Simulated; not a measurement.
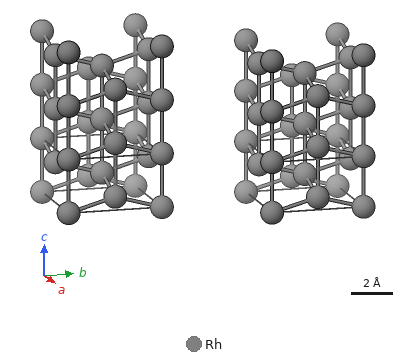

Two geometries of solid Rh (built on the beta-tin_141 type) (coarse preliminary run), drawn at one scale. One is the start of a relaxation, the other its converged end. The picture is a ball-and-stick view of the conventional cell (2 times the calculation's cell), repeated 1 × 1 × 3 with one cell outlined, seen slightly off an axis. Lengths and directions refer to the drawn axes.

These are results of DFT PBE, scalar-relativistic, plane waves, PAW, not measurements. Set-up: plane-wave cutoff 420 eV; k-point mesh 8 × 8 × 8; occupations gaussian; smearing width 0.1 eV; no spin polarisation; cell and atoms relaxed; force threshold 0.04 eV/Å; at most 70 steps.

### Which geometry has the lower energy?

The left one is the relaxed one. Case: beta-tin type (I4_1/amd, No. 141). The atoms keep their places relative to the cell (all moves are under 0.005 Å). Cell: a = b 4.699 → 4.793 Å (+2.0 %), c 2.563 → 2.718 Å (+6.0 %). Volume +10.3 %. Some distances before and after: Rh–Rh 2.563 → 2.718 Å, Rh–Rh 2.435 → 2.491 Å. The space group stays I4_1/amd (No. 141). After 3 accepted moves (4 points after the start) the energy has fallen by 0.233 eV per cell of the calculation. All forces vanish by symmetry, so only the cell relaxes. Pressure: 25.31 GPa at the start and 0.05 GPa at the end. The SCF was repeated once at an unchanged geometry on a basis and grid sized afresh for the cell, which shifted the energy by 2.3 meV per cell of the calculation at most. The run took roughly 8 core-seconds on a shared host.
